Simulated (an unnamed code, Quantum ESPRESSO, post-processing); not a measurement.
# honeycomb GaN, layer by layer, part 3 of 7

Aim: screening, gap and ionisation potential of honeycomb GaN against the number of layers.

Quantum ESPRESSO 7.5; plane-wave DFT, PBE, PseudoDojo norm-conserving pseudopotentials; geometry by the unnamed code with PAW datasets.

So far. Step 3 (Self-consistent run, 1 layer: no field): The run needed 11 iterations to bring the estimated error under 1e-09 Ry. Step 6 (Potential by pp.x, 1 layer): The slope in the vacuum is 0.100 eV/Å for an applied 0.10 V/Å, as it should be.

### Step 7. Band structure, 1 layer: no field

The density is frozen and the levels are solved along a path.

Contents of n1.f0.bands.in:

```
&control
  prefix = 'n1.f0.bands'
  outdir = './out'
  pseudo_dir = './pseudo'
  calculation = 'bands'
  tefield = .true.
  dipfield = .true.
/
&system
  ibrav = 0
  nat = 2
  ntyp = 2
  ecutwfc = 72
  ecutrho = 288
  occupations = 'smearing'
  smearing = 'fd'
  degauss = 0.004
  edir = 3
  emaxpos = 0.97
  eopreg = 0.04
  eamp = 0.0
  nbnd = 13
/
&electrons
  conv_thr = 1e-07
  mixing_beta = 0.4
  electron_maxstep = 120
  mixing_mode = 'local-TF'
/
ATOMIC_SPECIES
  N   14.0070  N.dojo-sr-pbe-0.4.1-standard.upf
  Ga  69.7230  Ga.dojo-sr-pbe-0.4.1-standard.upf
CELL_PARAMETERS angstrom
  3.21113844719661 0.00000000000000 0.00000000000000
  -1.60556922359831 2.78092747034118 0.00000000000000
  0.00000000000000 0.00000000000000 17.00000000000000
ATOMIC_POSITIONS crystal
  N   0.666666666667 0.333333333333 0.500000035870
  Ga  0.333333333333 0.666666666667 0.499999964130
K_POINTS crystal_b
4
  0.0000000000 0.0000000000 0.0000000000 12
  0.5000000000 0.0000000000 0.0000000000 12
  0.3333333333 0.3333333333 0.0000000000 12
  0.0000000000 0.0000000000 0.0000000000 1
```

Launch:

```console
> cp -r out/n1.f0.save out/n1.f0.bands.save
> cp out/n1.f0.xml out/n1.f0.bands.xml
> OMP_NUM_THREADS=1 mpirun -n 4 pw.x -nk 4 -in n1.f0.bands.in > n1.f0.bands.out
```

Output:

```text
[banner, memory and clock lines left out]
Program PWSCF v.7.5 starts

          URL

     Presently no symmetry can be used with electric field

     Atomic positions and unit cell read from directory:
     ./out/n1.f0.bands.save/

     G-vector sticks info

     bravais-lattice index     =            0
     lattice parameter (alat)  =       6.0682  a.u.
     unit-cell volume          =    1024.4581 (a.u.)^3
     number of atoms/cell      =            2
     number of atomic types    =            2
     number of electrons       =        18.00
     number of Kohn-Sham states=           13
     kinetic-energy cutoff     =      72.0000  Ry
     charge density cutoff     =     288.0000  Ry
     Exchange-correlation= PBE
                           (   1   4   3   4   0   0   0)

     celldm(1)=   6.068172  celldm(2)=   0.000000  celldm(3)=   0.000000
     celldm(4)=   0.000000  celldm(5)=   0.000000  celldm(6)=   0.000000

     crystal axes: (cart. coord. in units of alat)
               a(1) = (   1.000000   0.000000   0.000000 )
               a(2) = (  -0.500000   0.866025   0.000000 )
               a(3) = (   0.000000   0.000000   5.294073 )

     reciprocal axes: (cart. coord. in units 2 pi/alat)
               b(1) = (  1.000000  0.577350 -0.000000 )
               b(2) = (  0.000000  1.154701  0.000000 )
               b(3) = (  0.000000 -0.000000  0.188890 )

     PseudoPot. # 1 for N  read from file:
     ./pseudo/N.dojo-sr-pbe-0.4.1-standard.upf
     Pseudo is Norm-conserving + core correction, Zval =  5.0
     Generated using ONCVPSP code by D. R. Hamann
     Using radial grid of 1058 points,  4 beta functions with:
                l(1) =   0
                l(2) =   0
                l(3) =   1
                l(4) =   1

     PseudoPot. # 2 for Ga read from file:
     ./pseudo/Ga.dojo-sr-pbe-0.4.1-standard.upf
     Pseudo is Norm-conserving + core correction, Zval = 13.0
     Generated using ONCVPSP code by D. R. Hamann
     Using radial grid of 1902 points,  6 beta functions with:
                l(1) =   0
                l(2) =   0
                l(3) =   1
                l(4) =   1
                l(5) =   2
                l(6) =   2

     atomic species   valence    mass     pseudopotential
     N                 5.00    14.00700     N ( 1.00)
     Ga               13.00    69.72300     Ga( 1.00)

     No symmetry found

   Cartesian axes

     site n.     atom                  positions (alat units)
         1        N      tau(   1) = (   0.5000000   0.2886751   2.6470365  )
         2        Ga     tau(   2) = (  -0.0000000   0.5773503   2.6470361  )

     number of k points=    37  Fermi-Dirac smearing, width (Ry)=  0.0040
                       cart. coord. in units 2pi/alat
        k(    1) = (   0.0000000   0.0000000   0.0000000), wk =   0.0540541
        k(    2) = (   0.0416667   0.0240563   0.0000000), wk =   0.0540541
        k(    3) = (   0.0833333   0.0481125   0.0000000), wk =   0.0540541
        k(    4) = (   0.1250000   0.0721688   0.0000000), wk =   0.0540541
        k(    5) = (   0.1666667   0.0962250   0.0000000), wk =   0.0540541
        k(    6) = (   0.2083333   0.1202813   0.0000000), wk =   0.0540541
        k(    7) = (   0.2500000   0.1443376   0.0000000), wk =   0.0540541
        k(    8) = (   0.2916667   0.1683938   0.0000000), wk =   0.0540541
        k(    9) = (   0.3333333   0.1924501   0.0000000), wk =   0.0540541
        k(   10) = (   0.3750000   0.2165064   0.0000000), wk =   0.0540541
        k(   11) = (   0.4166667   0.2405626   0.0000000), wk =   0.0540541
        k(   12) = (   0.4583333   0.2646189   0.0000000), wk =   0.0540541
        k(   13) = (   0.5000000   0.2886751   0.0000000), wk =   0.0540541
        k(   14) = (   0.4861111   0.3127314   0.0000000), wk =   0.0540541
        k(   15) = (   0.4722222   0.3367877   0.0000000), wk =   0.0540541
        k(   16) = (   0.4583333   0.3608439   0.0000000), wk =   0.0540541
        k(   17) = (   0.4444444   0.3849002   0.0000000), wk =   0.0540541
        k(   18) = (   0.4305556   0.4089564   0.0000000), wk =   0.0540541
        k(   19) = (   0.4166667   0.4330127   0.0000000), wk =   0.0540541
        k(   20) = (   0.4027778   0.4570690   0.0000000), wk =   0.0540541
        k(   21) = (   0.3888889   0.4811252   0.0000000), wk =   0.0540541
        k(   22) = (   0.3750000   0.5051815   0.0000000), wk =   0.0540541
        k(   23) = (   0.3611111   0.5292377   0.0000000), wk =   0.0540541
        k(   24) = (   0.3472222   0.5532940   0.0000000), wk =   0.0540541
        k(   25) = (   0.3333333   0.5773503   0.0000000), wk =   0.0540541
        k(   26) = (   0.3055556   0.5292377   0.0000000), wk =   0.0540541
        k(   27) = (   0.2777778   0.4811252   0.0000000), wk =   0.0540541
        k(   28) = (   0.2500000   0.4330127   0.0000000), wk =   0.0540541
        k(   29) = (   0.2222222   0.3849002   0.0000000), wk =   0.0540541
        k(   30) = (   0.1944444   0.3367877   0.0000000), wk =   0.0540541
        k(   31) = (   0.1666667   0.2886751   0.0000000), wk =   0.0540541
        k(   32) = (   0.1388889   0.2405626   0.0000000), wk =   0.0540541
        k(   33) = (   0.1111111   0.1924501   0.0000000), wk =   0.0540541
        k(   34) = (   0.0833333   0.1443376   0.0000000), wk =   0.0540541
        k(   35) = (   0.0555556   0.0962250   0.0000000), wk =   0.0540541
        k(   36) = (   0.0277778   0.0481125   0.0000000), wk =   0.0540541
        k(   37) = (   0.0000000   0.0000000   0.0000000), wk =   0.0540541

     Dense  grid:    84677 G-vectors     FFT dimensions: (  36,  36, 180)

     The potential is recalculated from file :
     ./out/n1.f0.bands.save/charge-density

     Adding external electric field

     Computed dipole along edir(3) :
        Dipole                0.0000 Ry au,          0.0000 Debye
        Dipole field          0.0000 Ry au,

        Potential amp.       -0.0000 Ry
        Total length         30.8403 bohr

     Starting wfcs are   13 randomized atomic wfcs

     Band Structure Calculation
     Davidson diagonalization with overlap

     ethr =  5.56E-10,  avg # of iterations = 47.6

     End of band structure calculation

          k = 0.0000 0.0000 0.0000 ( 10593 PWs)   bands (ev):

   -18.2055 -16.5051 -16.5051 -16.1470 -16.1470 -15.4353  -5.5150  -3.2788
    -3.2788  -0.7655   1.8524   2.1373   3.0196

          k = 0.0417 0.0241 0.0000 ( 10581 PWs)   bands (ev):

   -18.1930 -16.5039 -16.5002 -16.1492 -16.1474 -15.4272  -5.4874  -3.4548
    -3.3149  -0.6316   1.8759   2.1796   3.0610

          k = 0.0833 0.0481 0.0000 ( 10587 PWs)   bands (ev):

   -18.1566 -16.5002 -16.4860 -16.1555 -16.1483 -15.4026  -5.4056  -3.8977
    -3.4192  -0.3123   1.9442   2.3036   3.1839

          k = 0.1250 0.0722 0.0000 ( 10536 PWs)   bands (ev):

   -18.1000 -16.4924 -16.4632 -16.1652 -16.1498 -15.3599  -5.2714  -4.4809
    -3.5798   0.0753   2.0509   2.5019   3.3826

          k = 0.1667 0.0962 0.0000 ( 10534 PWs)   bands (ev):

   -18.0294 -16.4791 -16.4333 -16.1777 -16.1516 -15.2972  -5.1308  -5.0887
    -3.7811   0.4733   2.1823   2.7635   3.6439

          k = 0.2083 0.1203 0.0000 ( 10562 PWs)   bands (ev):

   -17.9522 -16.4587 -16.3981 -16.1925 -16.1538 -15.2113  -5.8067  -4.8631
    -4.0052   0.8615   2.3140   3.0761   3.9446

          k = 0.2500 0.1443 0.0000 ( 10580 PWs)   bands (ev):

   -17.8767 -16.4310 -16.3599 -16.2079 -16.1561 -15.0993  -6.4813  -4.6025
    -4.2350   1.2313   2.4084   3.4250   4.1895

          k = 0.2917 0.1684 0.0000 ( 10578 PWs)   bands (ev):

   -17.8098 -16.3981 -16.3209 -16.2230 -16.1585 -14.9607  -7.1309  -4.4553
    -4.3180   1.5711   2.4247   3.7862   4.4433

          k = 0.3333 0.1925 0.0000 ( 10574 PWs)   bands (ev):

   -17.7557 -16.3634 -16.2841 -16.2370 -16.1606 -14.7999  -7.7316  -4.6531
    -4.0253   1.8606   2.3457   4.1283   4.7791

          k = 0.3750 0.2165 0.0000 ( 10576 PWs)   bands (ev):

   -17.7158 -16.3317 -16.2520 -16.2489 -16.1624 -14.6296  -8.2558  -4.8179
    -3.7460   2.0774   2.1948   4.4543   5.1938

          k = 0.4167 0.2406 0.0000 ( 10552 PWs)   bands (ev):

   -17.6893 -16.3065 -16.2578 -16.2270 -16.1638 -14.4725  -8.6709  -4.9413
    -3.5084   2.0231   2.2137   4.8007   5.6571

          k = 0.4583 0.2646 0.0000 ( 10582 PWs)   bands (ev):

   -17.6743 -16.2907 -16.2636 -16.2113 -16.1648 -14.3588  -8.9412  -5.0178
    -3.3458   1.8886   2.2824   5.1402   6.0920

          k = 0.5000 0.2887 0.0000 ( 10594 PWs)   bands (ev):

   -17.6695 -16.2852 -16.2655 -16.2059 -16.1651 -14.3171  -9.0356  -5.0437
    -3.2875   1.8377   2.3025   5.3069   6.2999

          k = 0.4861 0.3127 0.0000 ( 10592 PWs)   bands (ev):

   -17.6682 -16.2868 -16.2653 -16.2055 -16.1656 -14.3119  -9.0295  -5.0822
    -3.2829   1.8427   2.3460   5.3136   6.3025

          k = 0.4722 0.3368 0.0000 ( 10602 PWs)   bands (ev):

   -17.6643 -16.2911 -16.2645 -16.2048 -16.1670 -14.2967  -9.0112  -5.1939
    -3.2693   1.8573   2.4717   5.3340   6.3096

          k = 0.4583 0.3608 0.0000 ( 10592 PWs)   bands (ev):

   -17.6580 -16.2973 -16.2634 -16.2039 -16.1693 -14.2721  -8.9811  -5.3682
    -3.2473   1.8809   2.6674   5.3685   6.3182

          k = 0.4444 0.3849 0.0000 ( 10612 PWs)   bands (ev):

   -17.6499 -16.3045 -16.2619 -16.2034 -16.1725 -14.2394  -8.9395  -5.5904
    -3.2177   1.9122   2.9152   5.4181   6.3232

          k = 0.4306 0.4090 0.0000 ( 10600 PWs)   bands (ev):

   -17.6404 -16.3116 -16.2600 -16.2034 -16.1762 -14.2002  -8.8874  -5.8446
    -3.1817   1.9493   3.1944   5.4845   6.3174

          k = 0.4167 0.4330 0.0000 ( 10598 PWs)   bands (ev):

   -17.6303 -16.3178 -16.2579 -16.2040 -16.1804 -14.1566  -8.8260  -6.1150
    -3.1411   1.9900   3.4832   5.5705   6.2926

          k = 0.4028 0.4571 0.0000 ( 10554 PWs)   bands (ev):

   -17.6203 -16.3226 -16.2556 -16.2052 -16.1846 -14.1110  -8.7576  -6.3863
    -3.0979   2.0311   3.7600   5.6800   6.2433

          k = 0.3889 0.4811 0.0000 ( 10574 PWs)   bands (ev):

   -17.6111 -16.3257 -16.2534 -16.2069 -16.1889 -14.0663  -8.6860  -6.6436
    -3.0548   2.0694   4.0045   5.8162   6.1714

          k = 0.3750 0.5052 0.0000 ( 10564 PWs)   bands (ev):

   -17.6032 -16.3271 -16.2514 -16.2088 -16.1926 -14.0255  -8.6169  -6.8710
    -3.0148   2.1014   4.2010   5.9786   6.0886

          k = 0.3611 0.5292 0.0000 ( 10574 PWs)   bands (ev):

   -17.5972 -16.3271 -16.2499 -16.2107 -16.1956 -13.9920  -8.5589  -7.0512
    -2.9814   2.1244   4.3410   6.0122   6.1561

          k = 0.3472 0.5533 0.0000 ( 10588 PWs)   bands (ev):

   -17.5934 -16.3264 -16.2490 -16.2121 -16.1976 -13.9694  -8.5218  -7.1667
    -2.9585   2.1372   4.4232   5.9586   6.3166

          k = 0.3333 0.5774 0.0000 ( 10590 PWs)   bands (ev):

   -17.5921 -16.3260 -16.2486 -16.2126 -16.1982 -13.9611  -8.5102  -7.2057
    -2.9500   2.1408   4.4500   5.9395   6.3900

          k = 0.3056 0.5292 0.0000 ( 10560 PWs)   bands (ev):

   -17.5974 -16.3293 -16.2493 -16.2105 -16.1959 -13.9990  -8.5249  -7.0721
    -2.9908   2.1364   4.3440   6.0106   6.1298

          k = 0.2778 0.4811 0.0000 ( 10550 PWs)   bands (ev):

   -17.6136 -16.3410 -16.2496 -16.2074 -16.1902 -14.1172  -8.4755  -6.7534
    -3.1245   2.1529   4.0256   5.7359   6.1174

          k = 0.2500 0.4330 0.0000 ( 10576 PWs)   bands (ev):

   -17.6411 -16.3602 -16.2474 -16.2106 -16.1833 -14.3041  -8.2816  -6.3372
    -3.3513   2.2185   3.5354   5.4171   5.8763

          k = 0.2222 0.3849 0.0000 ( 10568 PWs)   bands (ev):

   -17.6814 -16.3839 -16.2413 -16.2264 -16.1760 -14.5288  -7.9330  -5.8690
    -3.6498   2.3230   2.9630   5.0212   5.3513

          k = 0.1944 0.3368 0.0000 ( 10576 PWs)   bands (ev):

   -17.7363 -16.4096 -16.2577 -16.2312 -16.1692 -14.7561  -7.4497  -5.3792
    -3.9881   2.3779   2.4224   4.4579   4.8462

          k = 0.1667 0.2887 0.0000 ( 10564 PWs)   bands (ev):

   -17.8066 -16.4349 -16.3024 -16.2177 -16.1632 -14.9586  -6.8599  -4.8941
    -4.3344   1.8123   2.4596   3.8966   4.4427

          k = 0.1389 0.2406 0.0000 ( 10558 PWs)   bands (ev):

   -17.8903 -16.4578 -16.3540 -16.2021 -16.1580 -15.1224  -6.1924  -4.6627
    -4.4394   1.2759   2.4014   3.3960   4.1501

          k = 0.1111 0.1925 0.0000 ( 10568 PWs)   bands (ev):

   -17.9810 -16.4765 -16.4045 -16.1858 -16.1540 -15.2457  -5.4769  -4.9534
    -4.0390   0.7659   2.2676   2.9685   3.8583

          k = 0.0833 0.1443 0.0000 ( 10529 PWs)   bands (ev):

   -18.0684 -16.4901 -16.4474 -16.1703 -16.1509 -15.3332  -5.1923  -4.7487
    -3.7123   0.2751   2.1102   2.6199   3.5031

          k = 0.0556 0.0962 0.0000 ( 10559 PWs)   bands (ev):

   -18.1410 -16.4989 -16.4792 -16.1580 -16.1488 -15.3913  -5.3695  -4.0604
    -3.4728  -0.1937   1.9736   2.3579   3.2382

          k = 0.0278 0.0481 0.0000 ( 10595 PWs)   bands (ev):

   -18.1888 -16.5036 -16.4986 -16.1500 -16.1475 -15.4245  -5.4783  -3.5090
    -3.3274  -0.5907   1.8836   2.1936   3.0748

          k = 0.0000 0.0000 0.0000 ( 10593 PWs)   bands (ev):

   -18.2055 -16.5051 -16.5051 -16.1470 -16.1470 -15.4353  -5.5150  -3.2788
    -3.2788  -0.7655   1.8524   2.1373   3.0196

     XML data file, pseudopotentials, collected wavefunctions

```

Numbers from this step:

```
dipole along the normal              : 0 e·Å
valence top, on the run's zero       : -2.950 eV
conduction bottom, on the run's zero : -0.7655 eV
gap by band count                    : 2.185 eV
```

Band numbers count within the set of bands kept for display. The electronic bands at the labelled points (eV, zero at the highest filled level of the SCF mesh; v1 is the highest filled band, c1 the lowest empty one):

| point | v3 | v2 | v1 | c1 | c2 | c3 | c4 |
| --- | --- | --- | --- | --- | --- | --- | --- |
| Γ | -2.57 | -0.33 | -0.33 | 2.18 | 4.80 | 5.09 | 5.97 |
| M | -6.09 | -2.09 | -0.34 | 4.79 | 5.25 | 8.26 | 9.25 |
| K | -5.56 | -4.26 | 0.00 | 5.09 | 7.40 | 8.89 | 9.34 |
| Γ | -2.57 | -0.33 | -0.33 | 2.18 | 4.80 | 5.09 | 5.97 |

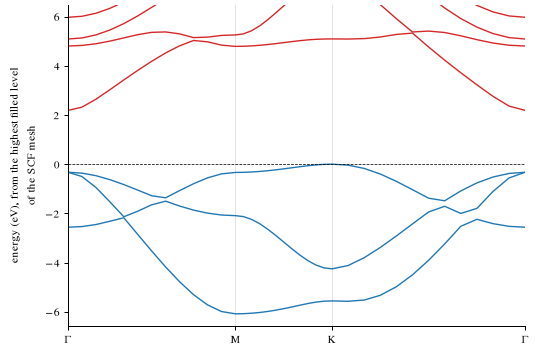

Electronic bands along the path; lines of filled and empty bands in two colours.

Along this path the valence top lies at K and the conduction bottom at Γ.

### Step 8. Polarisability from the dipole between 0 and 0.1 V/A, 1 layer

Numbers from this step:

| Property | Result |
| --- | --- |
| change of slope in the vacuum | 0.10000 eV/Å |
| polarisability a cell | 1.832 Å³ |
| sheet polarisability 4πα/A | 2.578 Å |

Change of the potential energy, second field less first against z:

| z (Å) | change of the potential energy, second field less first (eV) |
| --- | --- |
| 0 | -0.360 |
| 1 | -0.620 |
| 2 | -0.520 |
| 3 | -0.420 |
| 4 | -0.320 |
| 5 | -0.221 |
| 6 | -0.123 |
| 7 | -0.0389 |
| 8 | -0.00401 |
| 9 | 0.00394 |
| 10 | 0.0394 |
| 11 | 0.124 |
| 12 | 0.222 |
| 13 | 0.322 |
| 14 | 0.422 |
| 15 | 0.522 |
| 16 | 0.622 |

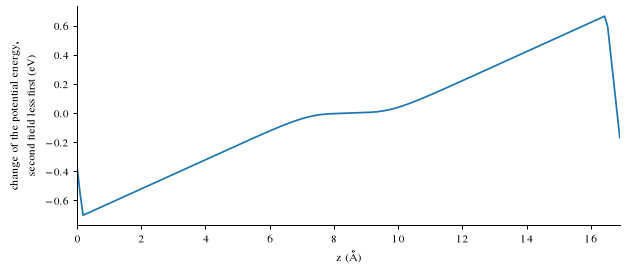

Change of the potential energy, second field less first, plotted against z.

(Part 3 of 7 ends here.)

[Logs are printed without paths, hosts, clocks, repeated set-up lines and the standing remarks that a program may print on its own settings, such as how far it seeks lower states.]

[Hosts, paths, dates, database ids (printed as entryN), source tags and the programs' standing remarks are cut or masked in the printed files.]

[Maps of the electrostatic potential energy from the unnamed code leave out the sawtooth potential of an applied field or a dipole correction, so their vacuum need not be flat; planar profiles and work functions include it.]
